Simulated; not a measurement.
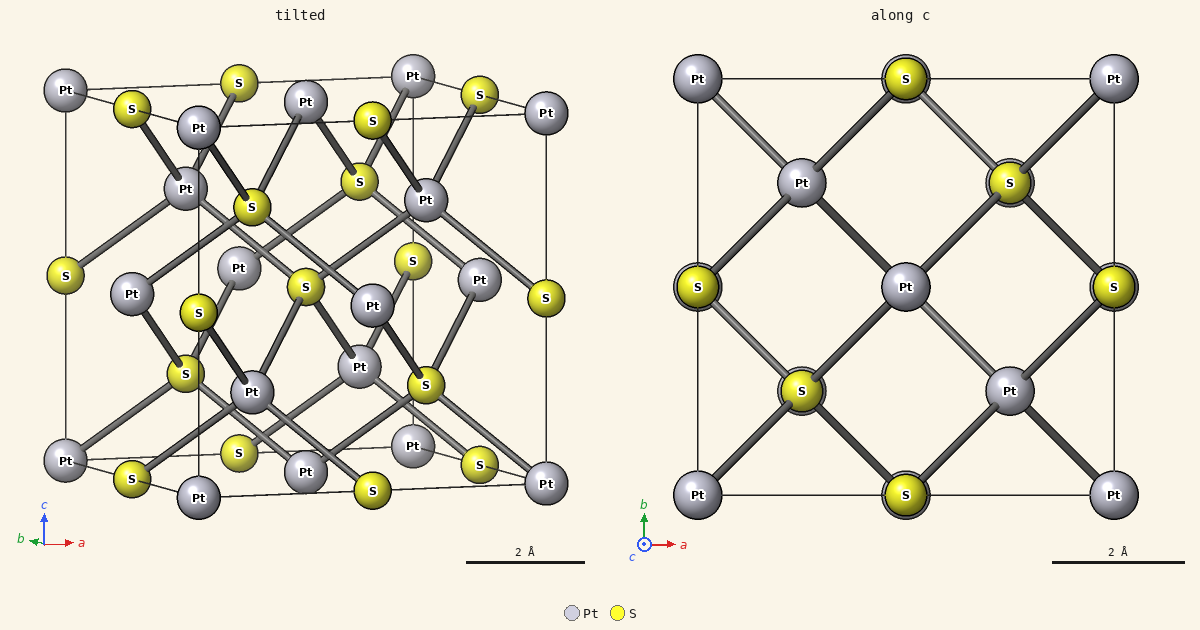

Ball-and-stick drawing of the structure, looking slightly off an axis and along the c axis. One conventional unit cell is framed, with atoms on its boundary repeated. Cell: a = 6.33 Å, b = 6.33 Å, c = 6.33 Å, α = 90.00°, β = 90.00°, γ = 90.00°.

The cell started as a random cell made by a generator, so it need not be a real form of the compound. Earlier steps of the study may have refined or changed the cell and positions. The program was used for an electronic-structure calculation on it.

> Caption:

The solid is PtS. The symmetry is that of Fd-3m (No. 227), on a face-centred cubic lattice. Counting shared atoms by their share gives 8 Pt, 8 S, or 16 atoms. Within bonding distance, the neighbour counts come to Pt 4 and S 4. Not all metal-metal contacts are counted.

Theory: DFT PBE, scalar-relativistic, plane waves, PAW. Numerical settings: plane waves up to 420 eV, k-points about 0.14 Å⁻¹ apart, Gaussian smearing of 0.1 eV, no spin polarisation.

> How large a gap does the method give, if there is one?

A metal: bands cross the Fermi level.

> Predict the Bader charges.

Pt +0.12 e; S -0.12 e.

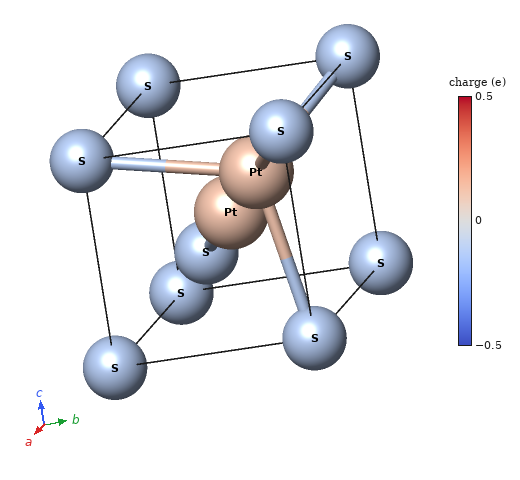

The atoms coloured by those charges. The run's cell of 4 atoms is drawn, so axes and origin can differ from the first picture.

> Are forces and stress small enough to call this relaxed?

Yes. All forces vanish to within 0.01 eV/Å. The pressure is 0.0 GPa, close to zero.

The PBE single point behind this (4 atoms in its input) took 42 s of wall time on one thread of Arm Neoverse V2, with a peak memory of 0.41 GiB. Launch command: `dft run input.yaml --threads 1 --pin off --max-ram 2560MiB --backend cpu --events-out ev --progress --plain --runs-dir out`. The host was shared, so the time is rough. The program was a development build.
